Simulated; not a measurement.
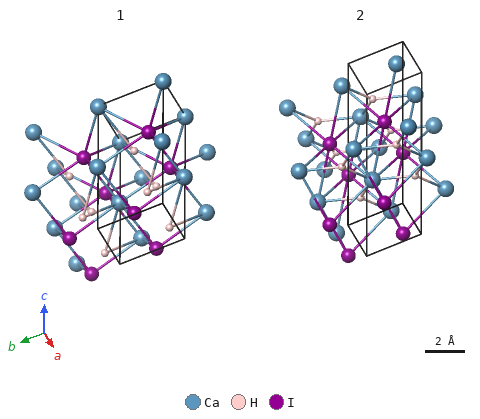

Two geometries of a crystal of CaHI (built on the LiBC-194 type type), drawn at one scale. One is the start of a relaxation, the other its converged end. Style: ball-and-stick. Shown: the cell of the calculation, reduced to other axes, repeated 2 × 2 × 1 with one cell outlined, from a free direction. Lengths and directions refer to the drawn axes.

Computed with DFT, PBEsol, plane waves, PAW. (plane-wave cutoff 420 eV; k-point mesh 6 × 6 × 4; occupations fermi dirac; smearing width 0.05 eV; no spin polarisation; cell and atoms relaxed; force threshold 0.01 eV/Å; at most 120 steps)

**Which geometry has the lower energy?**

Structure 2 is the relaxed one. Case: shaken. The largest moves relative to the cell, 1.89 Å, are those of H atoms. Largest moves by element: H 1.89 Å, Ca 1.42 Å, I 1.35 Å. The drawn cell changes as follows: a 4.650 → 3.980 Å (−14.4 %), b 4.686 → 3.980 Å (−15.1 %), c 7.094 → 9.294 Å (+31.0 %), α 89.5° → 90.0°, β 89.0° → 90.0°, γ 60.6° → 60.0°; the volume changes by −5.3 %. Some distances before and after: Ca–I 5.639 → 3.268 Å, Ca–I 5.614 → 3.268 Å, Ca–I 3.181 → 5.149 Å, Ca–I 3.278 → 5.150 Å. New bonds form: Ca–H (3.21 → 2.30 Å), Ca–H (3.22 → 2.30 Å), Ca–I (5.61 → 3.27 Å), Ca–I (5.64 → 3.27 Å). Bonds break: Ca–I (3.18 → 5.15 Å), Ca–I (3.28 → 5.15 Å). Bond angles that change, for instance: I–Ca–I 86.1° → 138.8°, I–Ca–I 86.7° → 138.8°, I–Ca–I 88.1° → 138.8°. The space group (tolerance 0.01 Å) goes from P1 (No. 1) to P6_3/mmc (No. 194). The energy falls by 688 meV per atom in 21 accepted moves (24 points after the start). The largest force component goes from 0.34 to 0.003 eV/Å. Pressure: −0.10 GPa at the start and 0.01 GPa at the end. The line search rejected the trial step at point 17 of the run, counted from 0. At 2 points the geometry stayed and the basis and grid were re-selected for the new cell (energy shift of 12.7 meV per atom at most each time).

Run time: the PBEsol relaxation behind this (6 atoms in its input) took 1.9 min (wall time) on 2 threads of AMD EPYC 9R45 (Zen 5), with a peak memory of 0.69 GiB. Launch command: `dft run input.yaml --threads 2 --pin off --max-ram 2211MiB --backend cpu --events-out ev --progress --plain --runs-dir out`. The host was shared with other jobs. The program was a development build.
